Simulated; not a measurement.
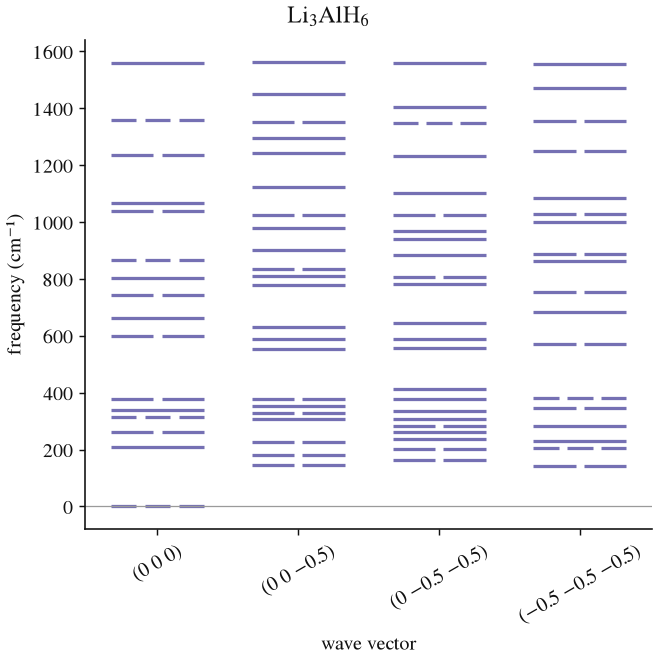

Phonon frequencies at several wave vectors (in fractions of the reciprocal vectors of the given cell) for Li₃AlH₆, space group R3 (No. 146) (cell built by us, not taken from a database). Imaginary frequencies are drawn as negative.

No frequency is imaginary, so the structure is stable to these displacements at the wave vectors computed. The highest mode among the wave vectors computed lies at 1562.2 cm⁻¹, at (0 0 −0.5) (at the zone centre itself the field of polar modes is left out).

Method: harmonic phonon frequencies at the irreducible points of a q mesh with atoms at rest in the given cell, q in fractions of the reciprocal cell vectors, no long-range term at q = 0, imaginary frequencies are negative, the first points where there are many; plane waves with PAW datasets. Level: PBE, no spin polarisation.

wave cutoff 420 eV; k mesh 6×6×6; occupations fixed; pressure 0 GPa; phonon method linear response; q mesh 2×2×2.

Structure:
```xyz
10
Lattice="2.3895 1.3796 4.2929 -2.3895 1.3796 4.2929 0.0000 -2.7591 4.2929" Properties=species:S:1:pos:R:3 pbc="T T T"
Li    0.0000    0.0000    9.0648
Li    0.0000    0.0000    2.7293
Li    0.0000    0.0000    6.3351
Al    0.0000    0.0000    0.0932
H    -1.6730    0.2116    5.5055
H     1.0198    1.3431    5.5055
H     1.5153   -0.1819    7.7619
H     0.6533   -1.5547    5.5055
H    -0.6001    1.4032    7.7619
H    -0.9152   -1.2213    7.7619
```

Input file:
```
crystal:
  lattice:
    - [2.3894829564, 1.3795686281, 4.2929088937]
    - [-2.3894829564, 1.3795686281, 4.2929088937]
    - [0.0, -2.7591372563, 4.2929088937]
  atoms:
    - { symbol: Li, position: [0.7038566098, 0.7038566098, 0.7038566098] }
    - { symbol: Li, position: [0.2119234758, 0.2119234758, 0.2119234758] }
    - { symbol: Li, position: [0.4919048117, 0.4919048117, 0.4919048117] }
    - { symbol: Al, position: [0.0072393702, 0.0072393702, 0.0072393702] }
    - { symbol: H, position: [0.1029663476, 0.8031340162, 0.3763571092] }
    - { symbol: H, position: [0.8031340162, 0.3763571092, 0.1029663476] }
    - { symbol: H, position: [0.8977876095, 0.263637512, 0.6466467684] }
    - { symbol: H, position: [0.3763571092, 0.1029663476, 0.8031340162] }
    - { symbol: H, position: [0.6466467684, 0.8977876095, 0.263637512] }
    - { symbol: H, position: [0.263637512, 0.6466467684, 0.8977876095] }
basis:
  ecutwfc: 420
kpoints:
  mp_grid: { grid: [6, 6, 6] }
hamiltonian:
  xc: pbe
scf:
  occupations: { method: fixed }
output:
  eigenvalues: true
phonons:
  method: dfpt
  dielectric: true
  rigid_motions: translations
  eigenvectors: true
  qmesh: [2, 2, 2]
  temperatures: { t_max: 1000, t_step: 100 }
  qpath:
    path:
      - [[0.0, 0.0, 0.0], [-0.5, -0.5, -0.5], [-0.5, -0.23551478, -0.76448522]]
      - [[-0.23551478, 0.23551478, -0.5], [0.0, 0.0, -0.5], [0.0, 0.0, 0.0], [0.0, 0.36775739, -0.36775739]]
      - [[-0.36775739, 0.0, -0.63224261], [-0.5, 0.0, -0.5], [0.0, 0.0, 0.0]]
    npoints: 8
```

Launched with:
```bash
dft run input.yaml --threads 4 --pin off --max-ram 8192MiB --backend cpu --events-out ev --progress --plain --runs-dir out
```

Timing: the PBE phonon run behind this took 5.3 min on 4 threads of Arm Neoverse V1, with a peak memory of 0.97 GiB. The host was shared with other jobs. The program was a development build.
